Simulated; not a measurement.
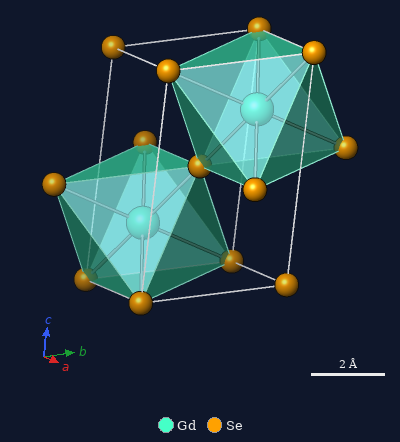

*The input geometry (polyhedral view of the reduced cell, seen slightly off an axis; polyhedra are completed across the faces of the cell).*

**Density-of-states calculation, with input and output: GdSe (part 1 of 2)**

GdSe (Fm-3m, 4 atoms in the cell), computed with DFT PBE+U, spin-orbit coupling, plane waves, PAW, Ueff = 6 eV on Gd f.

Figures and captions count atoms from 1; the log counts them from 0 in places.

## Log
```
Warning: output.stress: scf.convergence.dr2_threshold = 1e-7 eV (the SCF's general default) is looser than the 4e-10 eV advised for a printed stress (1e-10 eV for each atom of the cell: 4). What an SCF threshold leaves in a stress goes as its square root, and in the free energy as the threshold itself, and one threshold admits the most on a small cell: of the crystals measured, under no hybrid functional and no lock of the moments, on runs that ended without the residual-converged pass, on stresses that held no estimate of that error, the worst erred by over 100 MPa in a component at 1e-7 eV an atom and by under 5 at 1e-10. Set scf.convergence.dr2_threshold to 4e-10 eV or tighter. The threshold is an SCF's pass mark: one that does not reach it within its budget of iterations ends unconverged, or closes short of it on a stop that the run arms, and scf.convergence.dr2_threshold's page says what that costs each kind of run
Gd: projections on atomic orbitals take those of the free atom [Kr 4d10] 4f7 5s2 5p6 5d1 6s2, of charge +0.00 (hamiltonian.pseudopotentials.projection_atoms); the dataset's partial waves leave at most 3.2e-4 of an orbital's norm unspanned inside its sphere
Se: projections on atomic orbitals take those of the free atom [Ar] 3d10 4s2 4p4, of charge +0.00 (hamiltonian.pseudopotentials.projection_atoms); the dataset's partial waves leave at most 1.8e-9 of an orbital's norm unspanned inside its sphere
band count auto-derived: 92 (N_el = 68.0; filled up to band 68; 82 by the electrons, moments and atoms)
Engine: dft, aarch64-unknown-linux-gnu
Pseudopotentials: kind: paw_fr
Pseudopotential: Gd, paw_fr, valence charge 18, recommended cutoff 420 eV (normal), Gd.paw#standard-fr
Pseudopotential: Se, paw_fr, valence charge 16, recommended cutoff 420 eV (normal), Se.paw#standard-fr
Functional definition: PBE
  parameter kappa = 0.804
  parameter beta = 0.06672455060314922
  exchange = pbe_x(kappa = kappa, mu = beta*pi^2/3)
  correlation = pbe_c(beta = beta)
Crystal: 4 atoms, lattice volume = 99.850 Å³
Basis set: ecut = 420 eV, 1919 PW (Γ), exchange–correlation on 60×60×120 points (8 copies of the dense FFT grid, shifted against one another)
Bands: 92, of which v1, the nominal top of the filled ones, is band 68 counted from 1 (67 counted from 0)
Symmetry: 4 space group operations + 4 with time reversal
Magnetic group: BNS 15.90 (UNI 97), of the structure as read, at distance tolerance 4.6e-5 Å
k-points: 78 of 256
Projection manifold: j_resolved (fully-relativistic pseudo-atomic orbitals)
Non-local potential: Gd, projectors of the file, l = 0: 3, l = 1: 4, l = 2: 4, l = 3: 6
Non-local potential: Se, projectors of the file, l = 0: 2, l = 1: 4, l = 2: 6, l = 3: 2
PAW form: soft (Blöchl's): semilocal exchange-correlation on the pseudo side does not see the compensation charge
PAW one-centre angular grid: Gd, 590 points (default); XC on 64 Gauss nodes
PAW one-centre angular grid: Se, 590 points (default); XC on 96 Gauss nodes
Initial density: read from a saved state, or passed on in memory by an earlier SCF of this step, an earlier step, the calling program or the single point that the run made first
Stability of the state it starts from, as read at its close in the noncollinear treatment: not read negative (Ritz values of 1 − χ₀K, real part plus size of imaginary part, from 0.33 to 0.44, by the mixing steps of its first SCF, on fewer bands, under the symmetry group of the SCF that read it)
Starting moments: Σ|m| = 14 μB on 2 of 4 sites; this step starts from the density that it was given
Initial wavefunctions: pseudopotential atomic-orbital guess
Functional: x = pbe(κ = 0.804, μ = 0.2195149727645171), c = pbe(β = 0.06672455060314922)
iter 1 solved again at ethr=6.29e-7 eV; its pass at ethr=3.10e-3 eV (dr2=4.28e-4 eV) is discarded
SCF iter   1: F=—  HF=-29630.019673 eV  |F-HF|=—  |Δ(HF+E_count)|=         —  Δρ=5.57e-4  dr2=3.68e-4  dr2_m=2.91e-5  ethr=6.29e-7  |M|=4.78e-17 ∫|m|=1.47e1 μB  |m|>n=0.0e0 m-floor=0.0e0 τ_xc=2.4e-3 mc-row=0.0e0  β_m=0.30  ⟨swp⟩=3.2  Hψ=51067  notcnv=0
preconditioner: auto → Resta (q_TF=auto, 2.559 Å⁻¹)  ε∞=4.6  [insulator: Δε(μ)=0.081 eV  Ē_g=12.307 eV  σ=0.050 eV  W_gap=0.62  n_scr=28 (ndim 8)  ℏωp=23.5 eV  f_vac=0.000  D(μ)=1.64/eV (n_scr^D=2)  ε∞_Penn≈4.6]
spin=Noncollinear: Resta preconditioning applied to the charge; magnetization (m_x, m_y, m_z) channels mix plain (no charge-response kernel on spin).
SCF iter   2: F=—  HF=-29630.019691 eV  |F-HF|=—  |Δ(HF+E_count)|=   1.78e-5  Δρ=4.18e-4  dr2=2.04e-4  dr2_m=1.79e-5  ethr=5.41e-7  |M|=1.98e-17 ∫|m|=1.47e1 μB  |m|>n=0.0e0 m-floor=0.0e0 τ_xc=2.4e-3 mc-row=0.0e0  β_m=0.65  ⟨swp⟩=1.3  Hψ=7226  notcnv=0
SCF iter   3: F=—  HF=-29630.019745 eV  |F-HF|=—  |Δ(HF+E_count)|=   5.34e-5  Δρ=7.61e-5  dr2=6.15e-6  dr2_m=5.59e-7  ethr=3.00e-7  |M|=2.78e-17 ∫|m|=1.47e1 μB  |m|>n=0.0e0 m-floor=0.0e0 τ_xc=2.5e-3 mc-row=0.0e0  β_m=0.69  ⟨swp⟩=2.2  Hψ=10816  notcnv=0
SCF iter   4: F=—  HF=-29630.019832 eV  |F-HF|=—  |Δ(HF+E_count)|=   8.78e-5  Δρ=2.72e-5  dr2=8.15e-7  dr2_m=3.98e-8  ethr=9.04e-9  |M|=1.45e-17 ∫|m|=1.47e1 μB  |m|>n=0.0e0 m-floor=0.0e0 τ_xc=2.5e-3 mc-row=0.0e0  β_m=0.74  ⟨swp⟩=2.2  Hψ=12560  notcnv=0
SCF iter   5: F=-29630.019833 eV  HF=-29630.019833 eV  |F-HF|=8.23e-9  |Δ(HF+E_count)|=   4.46e-7  Δρ=7.86e-6  dr2=4.35e-8  dr2_m=2.91e-9  ethr=1.47e-10  |M|=2.20e-17 ∫|m|=1.47e1 μB  |m|>n=0.0e0 m-floor=0.0e0 τ_xc=2.6e-3 mc-row=0.0e0  ⟨swp⟩=10.4  Hψ=62898  notcnv=0
SCF 1 converged in 5 iterations: F = -29630.019833 eV  dr2 = 4.35e-8
  greatest PAW one-centre occupation: 0.999 electrons in one spin orbital (limit 2), on the Se atom at site 3 (counted from 0), in its partial waves of l = 2
```

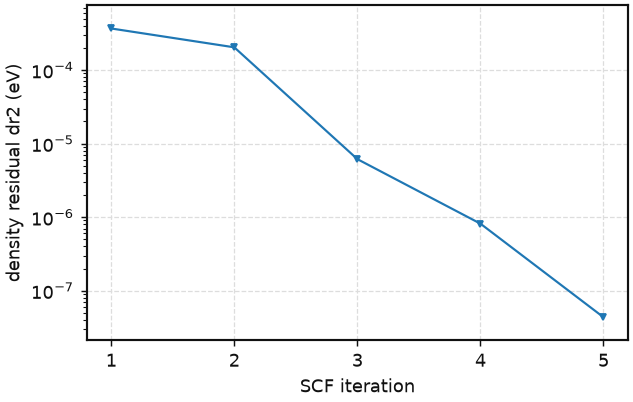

*Convergence of the self-consistent field: density residual dr2 against the SCF iteration.*

The residual falls at every step.

```
SCF converged after 5 iterations
Magnetization: |M| = 0.0000 μB,  M = (-0.0000, -0.0000, -0.0000) μB
Absolute magnetization: 14.7243 μB (∫|m|, with the PAW one-centre terms)
  site 0: m = (+2.7686, +2.7686, +5.9034) μB, |m| = 7.0838 μB  (R = 1.21 Å)
  site 1: m = (-0.0000, -0.0000, -0.0000) μB, |m| = 0.0000 μB  (R = 1.21 Å)
  site 2: m = (-2.7686, -2.7686, -5.9034) μB, |m| = 7.0838 μB  (R = 1.21 Å)
  site 3: m = (+0.0000, +0.0000, +0.0000) μB, |m| = 0.0000 μB  (R = 1.21 Å)
Free energy (F): -29630.019833 eV
Harris-Foulkes:  -29630.019833 eV  (|F-HF|=8.23e-9)
Internal energy: -29630.017780 eV  (E = F + TS)
E sigma→0 (E₀):  -29630.018806 eV
Entropy (-TS):   -0.002053 eV (-0.513 meV/atom)
Fermi energy:    13.927116 eV
--- Per-component energies (eV) ---
  E_band       = -726.063889
  E_kinetic    = 1052.466212
  E_local      = -8449.717802  (includes V_loc(G=0)·N_el)
  E_nonlocal   = -622.955996
  E_hartree    = 3904.534110
  E_xc         = -680.247204
  E_vxc        = -709.580869  (∫ρ·V_xc dr)
  E_hubbard    = 0.219899  (on-site DFT+U / exact-exchange correction)
  E_vhub       = -41.746126  (the Hubbard potential's part of the band-sum identity)
  E_paw        = -16736.911667  (= ΣΔE_a)
  E_vpaw       = 236.399287  (= ΣTr[D̂ρ^β])
  E_aug_tail   = -0.001208  (compensation charges beyond the density's cutoff)
  E_ewald      = -8097.404125
  E_smearing   = -0.002053  (= −TS)
  E_closure    = -0.000000  (closes the sum)
  Σ components = -29630.019833   (vs F -29630.019833, Δ=0.00e0)
--- Hubbard shell moments (per corrected site; Tr N, ν in electrons; μ in μ_B) ---
  shell 0: Tr N=7.0310  μ_S=(+2.7037, +2.7037, +5.7651)  μ_L=(+0.0112, +0.0112, +0.0239)  μ=(+2.7149, +2.7149, +5.7890)  ν=0.2118 along (+0.391, +0.391, +0.833)
  shell 1: Tr N=7.0310  μ_S=(-2.7037, -2.7037, -5.7651)  μ_L=(-0.0112, -0.0112, -0.0239)  μ=(-2.7149, -2.7149, -5.7890)  ν=0.2118 along (-0.391, -0.391, -0.833)
--- Forces (eV/Å), atoms counted from 1 ---
  atom   1  Gd     0.00000000    -0.00000000     0.00000000
  atom   2  Se    -0.00000000     0.00000000     0.00000000
  atom   3  Gd     0.00000000    -0.00000000     0.00000000
  atom   4  Se     0.00000000     0.00000000     0.00000000
  max |Σ_I F_I| component: 8.13e-20 eV/Å
--- Stress (GPa, compression-positive) ---
       -0.055670      -0.023470       0.018777
       -0.023470      -0.055670       0.018777
        0.018785       0.018785      -0.055527
  P = ⅓ Tr σ = -0.0556 GPa (-0.556 kbar)
--- Band table (eV; the first three rows and the last of 78) ---
  k-point 0: bands = ["-35.4915", "-35.4915", "-35.4915", "-35.4915", "-35.4914", "-35.4914", "-35.4913", "-35.4913", "-34.6003", "-34.6003", "-34.6003", "-34.6003", "-34.6003", "-34.6003", "-34.6002", "-34.6002", "-34.5941", "-34.5941", "-34.5939", "-34.5939", "-32.4525", "-32.4525", "-29.3175", "-29.3175", "-12.3959", "-12.3959", "-11.6201", "-11.6201", "-8.6486", "-8.6486", "-7.5269", "-7.5269", "-6.8523", "-6.8523", "-6.4176", "-6.4176", "-0.9855", "-0.9855", "0.0674", "0.0674", "4.5684", "4.5684", "4.6556", "4.6556", "4.7769", "4.7769", "4.8715", "4.8715", "5.0002", "5.0002", "5.0925", "5.0925", "5.2299", "5.2299", "7.3216", "7.3216", "9.0660", "9.0660", "9.2260", "9.2260", "10.6724", "10.6724", "11.1733", "11.1733", "11.1937", "11.1937", "13.7112", "13.7112", "13.7176", "13.7176", "13.8490", "13.8490", "14.4516", "14.4516", "14.6365", "14.6365", "14.6434", "14.6434", "15.5898", "15.5898", "15.8671", "15.8671", "16.0139", "16.0139", "16.1337", "16.1337", "16.3059", "16.3059", "16.3508", "16.3508", "16.4036", "16.4036"]
  k-point 1: bands = ["-35.4915", "-35.4915", "-35.4915", "-35.4915", "-35.4914", "-35.4914", "-35.4913", "-35.4913", "-34.6003", "-34.6003", "-34.6003", "-34.6003", "-34.6002", "-34.6002", "-34.6002", "-34.6002", "-34.5940", "-34.5940", "-34.5940", "-34.5940", "-32.4525", "-32.4525", "-29.3176", "-29.3176", "-12.3951", "-12.3951", "-11.6207", "-11.6207", "-8.6453", "-8.6453", "-7.5300", "-7.5300", "-6.8522", "-6.8522", "-6.4260", "-6.4260", "-0.8405", "-0.8405", "-0.0981", "-0.0981", "4.5659", "4.5659", "4.6542", "4.6542", "4.7753", "4.7753", "4.8666", "4.8666", "4.9985", "4.9985", "5.0911", "5.0911", "5.2265", "5.2265", "7.7113", "7.7113", "9.2450", "9.2450", "9.4117", "9.4117", "10.0536", "10.0536", "10.5343", "10.5343", "10.7303", "10.7303", "13.8061", "13.8061", "13.9788", "13.9788", "14.0420", "14.0420", "14.9568", "14.9568", "15.2276", "15.2276", "15.2571", "15.2571", "15.4055", "15.4055", "15.7878", "15.7878", "15.8226", "15.8226", "16.0079", "16.0079", "16.1367", "16.1367", "16.1753", "16.1753", "16.2924", "16.2924"]
```

Run time: the PBE+U single point with spin-orbit coupling behind this (4 atoms in its input) took 2.3 min of wall time on 2 threads of Arm Neoverse V2, with a peak memory of 2.2 GiB. The command was `dft run input.yaml --threads 2 --pin off --max-ram 2662MiB --backend cpu --events-out ev --progress --plain --runs-dir out`. The host was shared with other jobs. The program was a development build.
